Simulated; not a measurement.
**Molecular dynamics, with input and output: Ta (part 3 of 3)**

Continued. System: Ta (16 atoms in the cell). Method: DFT PBEsol, scalar-relativistic, plane waves, PAW, no spin polarisation; cutoff 420 eV, 2×2×2 k-mesh, Fermi–Dirac smearing of 0.3 eV. The structure was built on a prototype by a generator; it need not be a known phase. It belongs to a series of runs on one base structure; here: dynamics from the last frame of the run before.

Geometry of the input (Å; fractional positions):
```
6.9357  0.0000  0.0000
0.0000  6.9357  0.0000
0.0000  0.0000  6.9357
Ta -0.0057  0.0222  -0.0688
Ta 0.5095  -0.0094  -0.0232
Ta 0.0166  0.4527  0.0314
Ta -0.0074  0.0060  0.5188
Ta 0.2155  0.2468  0.2386
Ta 0.5425  0.5212  -0.0258
Ta 0.5130  0.0552  0.4779
Ta 0.7304  0.2938  0.2262
Ta -0.0340  0.5390  0.4906
Ta 0.2712  0.7750  0.1936
Ta 0.2292  0.2733  0.7293
Ta 0.4428  0.5654  0.5219
Ta 0.7827  0.7675  0.1906
Ta 0.7097  0.3242  0.7077
Ta 0.1780  0.6950  0.7912
Ta 0.7684  0.7864  0.7040
```

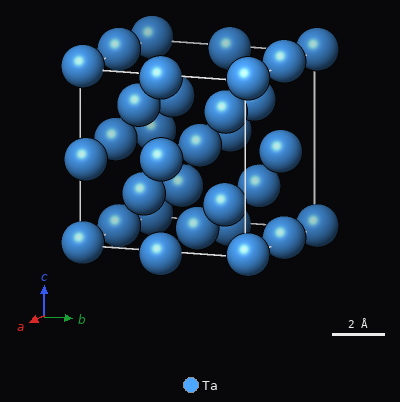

Figure 1. The geometry at step 169 of the log (spheres-only view of the cell of the calculation, seen slightly off an axis).

### Trajectory as extended XYZ, continued
```
16
Lattice="6.9357 0.0000 0.0000 0.0000 6.9357 0.0000 0.0000 0.0000 6.9357" Properties=species:S:1:pos:R:3:forces:R:3 step=48 time_fs=108.0 energy=-156896.86414 temperature=2749.6
Ta    0.0771    0.0225   -0.4120    0.0660   0.2884   1.0574
Ta    3.6706    0.1935    0.0292   -1.1094   0.4246  -1.9179
Ta    0.0868    3.6043    0.1351   -0.9629  -0.2472  -0.9317
Ta    0.7656    0.0879    3.2575   -4.8676  -0.8218  -0.0288
Ta    1.6913    1.8518    1.6035    0.8300   0.4838  -0.2319
Ta    3.4892    3.3779    0.2058    0.1676   0.9699  -1.1009
Ta    3.3539    0.0944    3.4160    3.1767  -1.2787  -0.7807
Ta    5.2960    1.5326    1.8687    0.3610   1.1125  -0.9442
Ta   -0.3920    3.5634    3.2571    1.4553   0.1648   0.1178
Ta    2.0224    5.4771    1.4215   -1.5327  -1.3834  -0.0152
Ta    2.0482    1.7638    4.7857   -2.3366   1.6792   3.8013
Ta    3.3040    3.7401    3.5695    0.7229  -1.4906  -2.9182
Ta    5.1919    5.5475    1.3869    0.7520  -1.5688   1.6820
Ta    5.0334    1.9354    5.2600    0.8164  -0.2325  -0.7836
Ta    1.6119    5.1513    5.0491    0.3206   0.0671   1.1613
Ta    4.8900    4.9651    5.0929    2.1407   1.8328   1.8333
16
Lattice="6.9357 0.0000 0.0000 0.0000 6.9357 0.0000 0.0000 0.0000 6.9357" Properties=species:S:1:pos:R:3:forces:R:3 step=72 time_fs=162.0 energy=-156898.19607 temperature=2402.0
Ta   -0.0871   -0.0672   -0.3679    0.8506   0.4908   0.8883
Ta    3.4771    0.3209    0.1134    0.2194  -0.4977  -1.0821
Ta    0.0600    3.4008    0.0122   -1.1984   0.9072  -0.9227
Ta    0.6044   -0.0865    3.3856   -3.8642   0.9960  -0.3129
Ta    1.6787    2.2269    1.7472    0.0828  -2.0165   0.5529
Ta    3.6088    3.4985    0.2510   -0.8988   0.0390  -1.1943
Ta    3.4196    0.0249    3.4291    0.6050   0.5812   0.2713
Ta    5.1824    1.6515    2.1322    0.4022   0.6878  -1.9778
Ta   -0.3027    3.6403    3.3726    1.8453  -0.0633  -0.0540
Ta    1.8810    5.5199    1.5139   -0.5786  -1.8032  -0.3960
Ta    1.7183    1.6409    5.0775    0.0979   1.5818   1.0085
Ta    3.3037    3.6951    3.4151    1.4361  -1.5310  -0.6165
Ta    5.1565    5.4870    1.4408    0.5459  -0.6657   1.3673
Ta    5.0576    1.7787    5.2990    0.6598   0.2482  -0.7940
Ta    1.9171    5.2516    4.9902   -0.9837  -0.3944   2.2420
Ta    5.0024    4.8916    5.1435    0.7787   1.4398   1.0199
16
Lattice="6.9357 0.0000 0.0000 0.0000 6.9357 0.0000 0.0000 0.0000 6.9357" Properties=species:S:1:pos:R:3:forces:R:3 step=96 time_fs=216.0 energy=-156899.51349 temperature=1439.1
Ta    0.1635   -0.0202   -0.1248   -0.9397   0.4197   0.5043
Ta    3.2171    0.3846    0.0317    2.2171  -2.1299   1.2519
Ta    0.0633    3.1976   -0.0660   -1.9949   2.7092  -0.0450
Ta    0.3774    0.0163    3.3536   -2.2072  -0.0036   0.5618
Ta    1.5688    2.2061    1.7865    1.0395  -1.8323   0.5051
Ta    3.6701    3.6830    0.1859   -1.2421  -0.9737  -0.6225
Ta    3.5342    0.0325    3.5416   -0.4261   0.3740  -0.1438
Ta    5.1491    1.7904    2.1117    0.4107   0.1963  -1.5438
Ta   -0.1698    3.6445    3.5537    1.2404  -0.6353  -0.1464
Ta    1.7002    5.3033    1.5664    0.6790  -0.3676   0.6952
Ta    1.7124    1.6910    5.3653    0.2350   1.3127  -2.2393
Ta    3.3207    3.5729    3.4334    1.4826   0.3885   0.6705
Ta    5.3226    5.3885    1.6787   -0.2409  -0.1949   0.4104
Ta    5.1061    1.6690    5.3394    0.5566   0.6066  -0.6442
Ta    1.9159    5.3623    5.0994   -0.7325  -0.8083   0.7537
Ta    5.1900    5.1014    5.2429   -0.0776   0.9388   0.0322
16
Lattice="6.9357 0.0000 0.0000 0.0000 6.9357 0.0000 0.0000 0.0000 6.9357" Properties=species:S:1:pos:R:3:forces:R:3 step=120 time_fs=270.0 energy=-156899.88238 temperature=1697.8
Ta    0.2327    0.0759   -0.1005   -0.7426   0.3681   0.6672
Ta    3.3070    0.2608    0.2329    1.1974  -1.2090  -0.8119
Ta    0.0632    3.2670   -0.1411   -0.7828   1.7346   0.4261
Ta    0.0438    0.2585    3.3116    0.2303  -0.8386   1.5603
Ta    1.6687    2.0429    1.7774    0.3598  -0.7204  -0.1147
Ta    3.7868    3.7695    0.1813   -1.9912  -1.8835   0.7323
Ta    3.5598   -0.0937    3.4606   -0.9626   1.4571   0.6676
Ta    5.0091    1.8492    2.0100    1.3905   0.1887  -0.9440
Ta   -0.0002    3.6761    3.6790   -0.1487  -1.1168  -0.6533
Ta    1.7555    5.3080    1.7421   -0.4018   0.0701   0.0825
Ta    1.8095    1.7591    5.1615   -0.3477   0.0416   0.0192
Ta    3.2406    3.5304    3.4731    1.7729   0.7922   0.6808
Ta    5.4256    5.4853    1.9731   -0.9644  -1.1889  -1.5666
Ta    5.1959    1.6198    5.3133   -0.1726   0.8007  -0.1740
Ta    1.8221    5.2578    5.0867   -0.0532   0.2601   1.1141
Ta    5.0100    5.2293    5.4592    1.6166   1.2442  -1.6854
16
Lattice="6.9357 0.0000 0.0000 0.0000 6.9357 0.0000 0.0000 0.0000 6.9357" Properties=species:S:1:pos:R:3:forces:R:3 step=144 time_fs=324.0 energy=-156899.24038 temperature=1083.5
Ta    0.0375    0.1532   -0.0296    0.1845   0.0119   0.4308
Ta    3.5858    0.1663    0.2796   -0.4762  -0.5468  -1.0171
Ta    0.0300    3.4087   -0.1961   -0.4792   0.6917   1.0486
Ta    0.0078    0.2549    3.2477    0.9232  -0.1963   2.3267
Ta    1.6464    2.0453    1.7824    0.6751  -0.9034  -0.5365
Ta    3.8558    3.7205    0.2662   -2.0212  -1.1052   0.2817
Ta    3.5424   -0.0320    3.5855   -0.5363   0.7204  -0.5246
Ta    5.0944    1.8360    1.8983    1.1186   0.3314  -0.3232
Ta    0.1798    3.6325    3.8008   -2.5665  -0.9588  -2.6561
Ta    1.7609    5.3861    1.8107   -0.1129  -0.2420  -0.2962
Ta    1.7326    1.7493    4.9655    0.0385  -0.7404   2.0651
Ta    3.1728    3.5022    3.5612    2.6429   0.6559  -0.5602
Ta    5.4980    5.5683    1.9359   -1.9139  -1.8812  -1.3738
Ta    5.2196    1.6433    5.2407   -0.2950   0.8113   0.3398
Ta    1.7288    5.1225    5.0952    1.2962   2.3873   2.2251
Ta    5.0099    5.2297    5.4808    1.5224   0.9643  -1.4301
16
Lattice="6.9357 0.0000 0.0000 0.0000 6.9357 0.0000 0.0000 0.0000 6.9357" Properties=species:S:1:pos:R:3:forces:R:3 step=169 time_fs=380.2 energy=-156900.94395 temperature=993.5
Ta   -0.0408    0.0952    0.1044    0.9638   0.2715  -0.6276
Ta    3.5880    0.2275    0.2385   -0.1839  -0.7491  -0.8733
Ta    0.0763    3.4145   -0.0910   -0.7952   1.3619   0.3236
Ta    0.0703    0.2658    3.4075   -0.4032  -1.1387   0.4432
Ta    1.7132    2.0846    1.6247    0.2949  -1.7403   1.4687
Ta    3.7082    3.5649    0.3818   -1.2980   0.8647  -2.0809
Ta    3.6101    0.0928    3.6291   -0.6871   0.2116  -0.3834
Ta    5.2006    1.9431    1.8838    0.9332  -0.8161  -0.0175
Ta    0.0339    3.4146    3.6155    0.1264   1.0691  -0.2627
Ta    2.0024    5.4504    1.8948   -1.2486  -0.6481  -0.4582
Ta    1.7046    1.7135    5.1462    0.1653   0.3242   1.2132
Ta    3.2438    3.4828    3.5631    1.8383   0.6974   0.0239
Ta    5.3760    5.4168    1.7199   -0.5420  -0.4186   1.2390
Ta    5.2120    1.7300    5.3593    0.0254   0.3912  -0.5215
Ta    1.8379    5.1733    5.2490   -0.1410   0.8296   0.2350
Ta    5.1036    5.3465    5.3207    0.9517  -0.5102   0.2784
16
Lattice="6.9357 0.0000 0.0000 0.0000 6.9357 0.0000 0.0000 0.0000 6.9357" Properties=species:S:1:pos:R:3:forces:R:3 step=193 time_fs=434.2 energy=-156901.59396 temperature=837.0
Ta   -0.1250    0.0853   -0.0220    1.7240  -0.2542   0.6722
Ta    3.5883    0.2843    0.2115    0.2047  -1.5666  -0.5452
Ta    0.2155    3.3636   -0.0736   -1.1703   1.5525   0.7225
Ta    0.1464    0.2358    3.4916   -0.6072  -1.4332   0.2539
Ta    1.8295    1.9086    1.7510   -0.2154  -0.7211   0.6344
Ta    3.5561    3.5092    0.2321   -0.1815   0.4781  -0.9406
Ta    3.5945    0.0913    3.6087   -0.3579   0.0851  -0.2127
Ta    5.3208    1.8927    1.8944   -0.4726  -0.5338  -0.8993
Ta   -0.0425    3.4276    3.4597    1.3407   0.9183   0.8958
Ta    1.9823    5.4014    1.9471   -0.9352  -0.6122  -0.8760
Ta    1.7414    1.6809    5.3476    0.5675   0.6235  -0.5783
Ta    3.4035    3.5012    3.4966    1.1667   0.5392   0.6618
Ta    5.4117    5.1798    1.7092   -0.7508   0.5529   0.5967
Ta    5.3033    1.6942    5.3094   -0.6149   0.9513  -0.5250
Ta    1.8111    5.2870    5.2114    0.0372   0.0625   0.1636
Ta    5.2115    5.3334    5.2798    0.2648  -0.6423  -0.0238
16
Lattice="6.9357 0.0000 0.0000 0.0000 6.9357 0.0000 0.0000 0.0000 6.9357" Properties=species:S:1:pos:R:3:forces:R:3 step=217 time_fs=488.2 energy=-156902.26793 temperature=482.7
Ta   -0.1069   -0.0033    0.0016    1.7914   0.3007   0.7195
Ta    3.5857    0.2399    0.1604    0.2544  -1.2648  -0.5561
Ta    0.2148    3.4970   -0.0666   -0.5042   0.2843   0.5633
Ta    0.1391    0.1301    3.4993   -0.2645  -0.7289   0.1761
Ta    1.8368    1.7496    1.7482   -0.0486   0.4241   0.4302
Ta    3.4228    3.5723    0.0224    0.7010  -0.2506   0.2284
Ta    3.6328    0.0563    3.5672   -0.1659   0.2365  -0.3061
Ta    5.4008    1.8976    1.8200   -0.7125  -0.4267  -0.3626
Ta    0.0369    3.4746    3.4998    1.0530   0.2292   0.3205
Ta    1.9009    5.3836    1.8314   -0.3379  -0.7285  -0.3221
Ta    1.8114    1.6477    5.3041    0.1485   0.9473  -0.3933
Ta    3.6102    3.5952    3.4887   -0.1150  -0.3069   0.3392
Ta    5.3676    5.0331    1.7424   -0.4730   1.4127   0.1154
Ta    5.3986    1.7454    5.3593   -0.8757   0.5304  -0.9323
Ta    1.8581    5.3007    5.1646   -0.1160   0.0756   0.2402
Ta    5.3230    5.3266    5.2561   -0.3348  -0.7345  -0.2603
16
Lattice="6.9357 0.0000 0.0000 0.0000 6.9357 0.0000 0.0000 0.0000 6.9357" Properties=species:S:1:pos:R:3:forces:R:3 step=241 time_fs=542.2 energy=-156902.39484 temperature=323.7
Ta    0.0467   -0.0686    0.0401    0.7280   0.9635   0.4686
Ta    3.6128    0.1022    0.0833    0.0087  -0.1131  -0.0262
Ta    0.2073    3.5732   -0.0668   -0.3807  -0.4503   0.7765
Ta    0.1654    0.0614    3.5136   -0.1379   0.0749   0.0690
Ta    1.8226    1.7840    1.7442    0.2590  -0.1071   0.4439
Ta    3.4259    3.4675   -0.0690    1.2082   0.4649   0.9310
Ta    3.6293    0.0411    3.5856    0.0573   0.2068  -0.4875
Ta    5.4458    1.9255    1.8294   -0.5777  -0.6931  -0.3136
Ta    0.0908    3.5077    3.5210    0.5764   0.2879   0.0383
Ta    1.8795    5.3283    1.7209   -0.2235  -0.4980   0.3742
Ta    2.0089    1.7598    5.2280   -1.0822   0.0421  -0.2251
Ta    3.6278    3.6387    3.5398   -0.2065  -0.6744   0.0292
Ta    5.2439    5.0445    1.6772    0.2980   1.2457   0.5367
Ta    5.4563    1.8034    5.3610   -0.7567  -0.2115  -0.9555
Ta    1.8356    5.2822    5.3168    0.3054   0.3219  -0.9246
Ta    5.3189    5.3662    5.3364   -0.0759  -0.8601  -0.7348
16
Lattice="6.9357 0.0000 0.0000 0.0000 6.9357 0.0000 0.0000 0.0000 6.9357" Properties=species:S:1:pos:R:3:forces:R:3 step=265 time_fs=596.2 energy=-156902.58916 temperature=241.6
Ta    0.1585   -0.1106    0.0279   -0.2917   1.5248   0.5968
Ta    3.5985    0.0112    0.0927    0.2738   0.5660  -0.1405
Ta    0.2646    3.6136   -0.0060   -0.8814  -0.8679   0.4266
Ta    0.1247    0.0561    3.5337    0.0859   0.1708  -0.0384
Ta    1.8137    1.8529    1.7862    0.4351  -0.5285   0.2290
Ta    3.5390    3.3795    0.0618    0.7396   0.9172   0.0588
Ta    3.5629    0.0745    3.5952    0.4679   0.0332  -0.3553
Ta    5.4493    1.8808    1.8396   -0.5784  -0.5972  -0.2022
Ta    0.1349    3.5751    3.4692    0.1301   0.0007   0.4053
Ta    1.9201    5.2627    1.6767   -0.2325  -0.1229   0.9703
Ta    1.9746    1.8246    5.2446   -0.7259  -0.3774  -0.1111
Ta    3.6032    3.5490    3.5207    0.1225  -0.1842   0.1112
Ta    5.2516    5.1562    1.7443    0.4318   0.4975   0.3343
Ta    5.4194    1.7705    5.2856   -0.3849   0.0227  -0.3057
Ta    1.8026    5.3437    5.3773    0.9834  -0.5583  -1.3312
Ta    5.4030    5.3179    5.3332   -0.5753  -0.4965  -0.6477
16
Lattice="6.9357 0.0000 0.0000 0.0000 6.9357 0.0000 0.0000 0.0000 6.9357" Properties=species:S:1:pos:R:3:forces:R:3 step=289 time_fs=650.2 energy=-156902.83910 temperature=351.4
Ta    0.2613   -0.0345    0.0810   -0.9254   0.8179  -0.0755
Ta    3.6353   -0.0145    0.0710    0.0321   0.5033  -0.1009
Ta    0.1964    3.5367    0.0356   -0.3816  -0.2664   0.1131
Ta    0.1659    0.0796    3.5244   -0.0465   0.0008   0.0503
Ta    1.8647    1.9096    1.7419    0.2188  -0.8327   0.3242
Ta    3.6086    3.4116    0.0451    0.3038   0.6715  -0.0510
Ta    3.6105    0.1205    3.4675    0.1582  -0.2022   0.3614
Ta    5.4328    1.8603    1.8353   -0.4240  -0.4074  -0.2186
Ta    0.1577    3.6581    3.4909   -0.0823  -0.7143   0.3125
Ta    1.8873    5.2375    1.6838    0.1992   0.1325   0.7903
Ta    1.9533    1.7732    5.2475   -0.2880   0.0034  -0.1022
Ta    3.6124    3.5624    3.4747   -0.0368  -0.3079   0.4472
Ta    5.2454    5.2083    1.8519    0.7620   0.4307  -0.4544
Ta    5.3606    1.7650    5.2637    0.1274   0.0031  -0.1827
Ta    1.7886    5.2787    5.3557    0.9021  -0.1169  -0.8853
Ta    5.4286    5.2241    5.3072   -0.5192   0.2844  -0.3285
```

Timing: the PBEsol dynamics run behind this (16 atoms in its input) needed 16 min on 2 threads (processor not recorded). Command: `dft run input.yaml --threads 2 --pin off --max-ram 5120MiB --backend cpu --events-out ev --progress --plain --runs-dir out`. The program was a development build.
